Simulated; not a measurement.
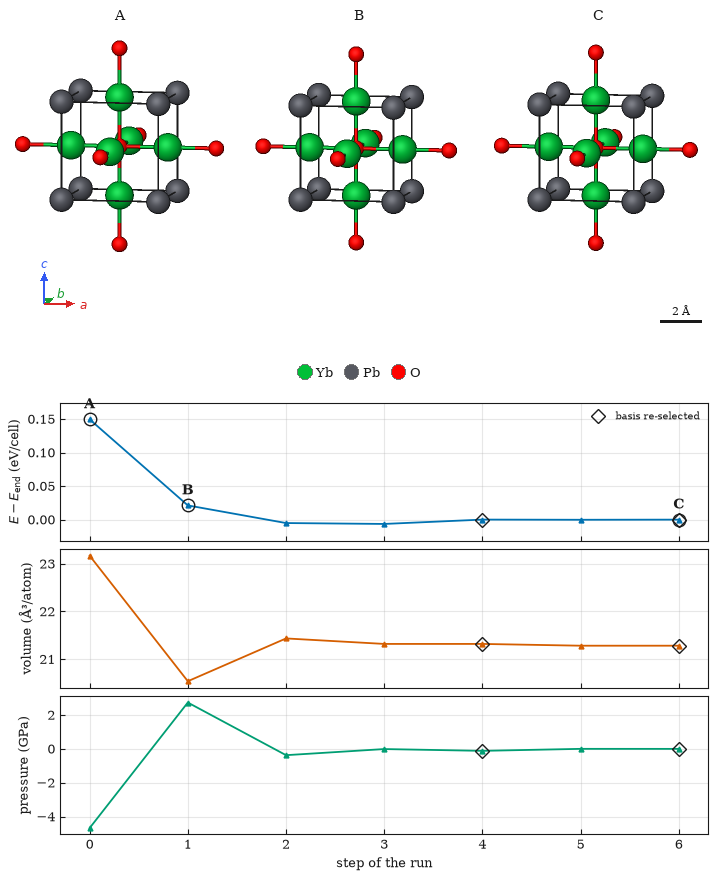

Frames of a relaxation of crystalline Yb₃PbO (a generated structure, set up in Pm-3m), marked on the history of the run. A ball-and-stick model of the cell of the calculation, seen slightly off an axis.

Computed with DFT PBEsol, scalar-relativistic, plane waves, PAW.

Input
```yaml
crystal:
  lattice:
    - [4.87481132, 0.0, 0.0]
    - [0.0, 4.87481132, 0.0]
    - [0.0, 0.0, 4.87481132]
  atoms:
    - { symbol: Yb, position: [0.0, 0.5, 0.5] }
    - { symbol: Yb, position: [0.5, 0.0, 0.5] }
    - { symbol: Yb, position: [0.5, 0.5, 0.0] }
    - { symbol: Pb, position: [0.0, 0.0, 0.0] }
    - { symbol: O, position: [0.5, 0.5, 0.5] }
basis:
  ecutwfc: 420
kpoints:
  mp_grid: { grid: [6, 6, 6] }
hamiltonian:
  xc: pbesol
scf:
  occupations: { method: gaussian, width: 0.05 }
output:
  forces: true
  stress: true
  eigenvalues: true
  write_density: true
  write_potential: true
  elf: true
  volumetric_format: npy
relax:
  adjacent_minimum: "off"
  f_tol: 0.005
  max_steps: 80
  cell: { stress_tol: 0.05 }
```

Run as
```bash
dft run input.yaml --threads 8 --pin off --max-ram 14336MiB --backend cpu --events-out ev --progress --plain --runs-dir out
```

Q: Describe the path.

A: Over 4 accepted moves (6 points after the start) the energy falls by 0.150 eV per cell of the calculation. All forces vanish by symmetry, so only the cell relaxes. The pressure goes from −4.68 to 0.00 GPa. The SCF was repeated twice at an unchanged geometry on a basis and grid sized afresh for the cell, which shifted the energy by 6.5 meV per cell of the calculation at most. The atoms keep their places relative to the cell (all moves are under 0.005 Å). The volume changes by −8.1 %, with a = b = c 4.875 → 4.739 Å (−2.8 %). Some distances before and after: Yb1–Yb2 3.447 → 3.351 Å, Yb1–O5 2.437 → 2.369 Å. The space group stays Pm-3m (No. 221). The run took 6.8 s on 8 threads of Intel(R) Xeon(R) 6975P-C (Granite Rapids), on a shared host, peak memory 0.75 GiB. Energy changes below include the shifts from bases selected anew. From step 0 to 1: volume −11.4 %, energy −0.128 eV per cell of the calculation. From step 1 to 6: volume +3.6 %, energy −21.2 meV per cell of the calculation.

```csv
step,"E − E(0), meV/atom","pressure, GPa","volume, Å³/atom",note
0,0.00,-4.68,23.169,
1,-25.66,2.73,20.536,
2,-30.92,-0.38,21.434,
3,-31.19,-0.02,21.319,
4,-29.89,-0.12,21.319,"same geometry, new basis"
5,-29.94,0.00,21.282,
6,-29.90,0.00,21.282,"same geometry, new basis"
```

Limits of the set-up: 4f states are treated without a Hubbard U.
